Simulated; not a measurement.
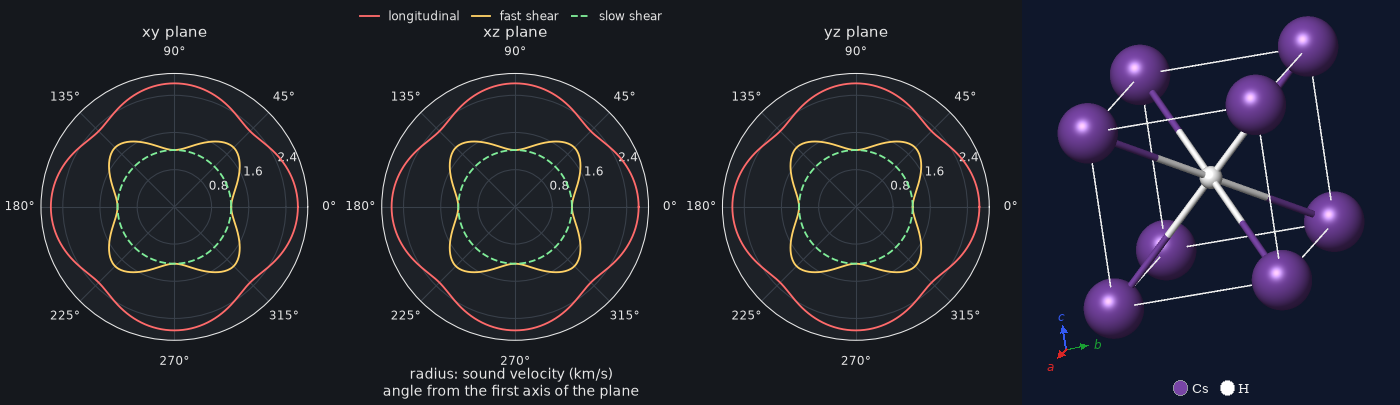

Plotted: sound velocities against the direction of travel in the xy, xz and yz planes, from the elastic constants and the density for CsH, space group Fm-3m (No. 225) (cell built by us, not taken from a database). The cell is drawn beside the plot.

Starting cell:
```xyz
2
Lattice="0.0000 3.1339 3.1339 3.1339 0.0000 3.1339 3.1339 3.1339 0.0000" Properties=species:S:1:pos:R:3 pbc="T T T"
Cs    0.0000    0.0000    0.0000
H     3.1339    3.1339    3.1339
```

How it was computed, with an electronic-structure code: elastic stress-strain coefficients at zero temperature from small strains of the given cell, Voigt order xx yy zz yz xz xy, Cartesian axes of the cell vectors; plane waves with PAW datasets, Γ-centred k mesh. Level: PBEsol, no spin polarisation.

wave cutoff 420 eV; k mesh 8×8×8; occupations fixed; ions relaxed; strain amplitude 0.002.

**How fast does sound travel along the Cartesian axes?**

Along x the longitudinal wave runs at 2.66 km/s and the transverse ones at 1.22 and 1.22 km/s, the same along y and z; along x + y they run at 2.30, 1.80 and 1.22 km/s (density 3.61 g/cm³).

The PBEsol elastic-constant run behind this (2 atoms in its input) took 21 s (wall time) on one thread of Arm Neoverse N1. Launch command: `dft run input.yaml --threads 1 --pin off --max-ram 1228MiB --backend cpu --events-out ev --progress --plain --runs-dir out`. The host was shared, and the program was a development build.
